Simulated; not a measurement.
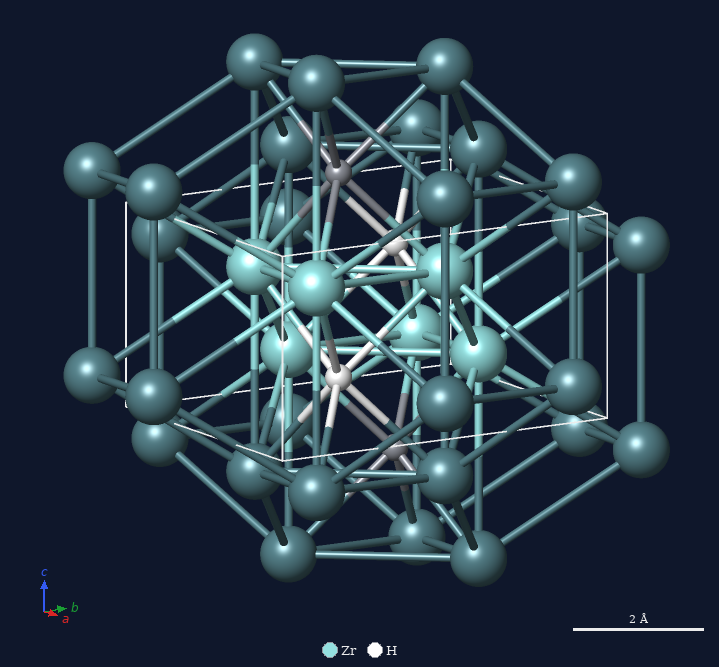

The image is a ball-and-stick drawing of a crystal, viewed slightly off an axis. Thin lines show the conventional unit cell, with boundary atoms drawn in all their periodic places. Bonds that leave the box are completed with the atoms at their other ends, in fainter colours. Cell: a = 7.56 Å, b = 7.56 Å, c = 3.17 Å, α = 90.00°, β = 90.00°, γ = 120.00°.

The structure was taken from a structure type filled with these elements by a generator (whether the compound takes this form wasn't checked). Earlier steps of the study, as a rule a relaxation of our own, may have changed the cell and positions, so they can lie some per cent off the listed ones. A calculation with the program used it as input.

### What can be read from this drawing?

The structure is one of Zr3H. Symmetry: P6_3/mmc (No. 194), primitive hexagonal lattice. Cell content 6 Zr, 2 H; Z = 2. Going by the bonds shown, the numbers of neighbours are Zr 10 and H 6.

Method used: DFT PBE, scalar-relativistic, plane waves, PAW. It ran with a basis cut at 420 eV, k-grid 6×6×12, Gaussian smearing of 0.1 eV, no spin polarisation.

### Predict the gap.

No gap: in this calculation bands cross the Fermi level.

### What charge does Bader's analysis assign to each element?

Zr +0.22 e; H -0.67 e.

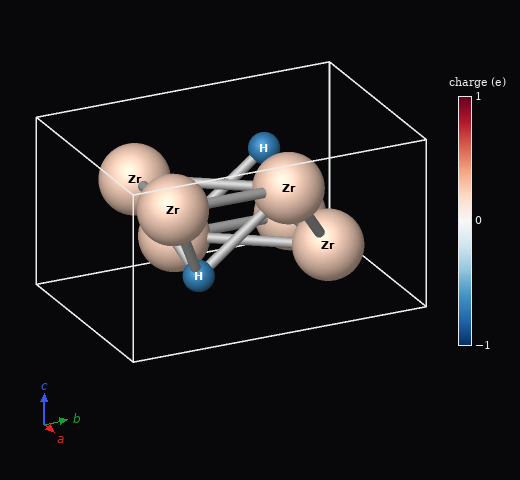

The atoms coloured by those charges. The run's cell of 8 atoms is drawn.

### Is this the optimised geometry for these settings?

Yes. All forces vanish to within 0.01 eV/Å. The pressure is 0.0 GPa, close to zero.

Timing: the PBE single point behind this (8 atoms in its input) took 4.4 min of wall time on one thread of Intel Xeon at 2.5 GHz (Skylake/Cascade Lake), with a peak memory of 0.89 GiB. Command: `dft run input.yaml --threads 1 --pin off --max-ram 2560MiB --backend cpu --events-out ev --progress --plain --runs-dir out`. The host was shared with other jobs. The program was a development build.
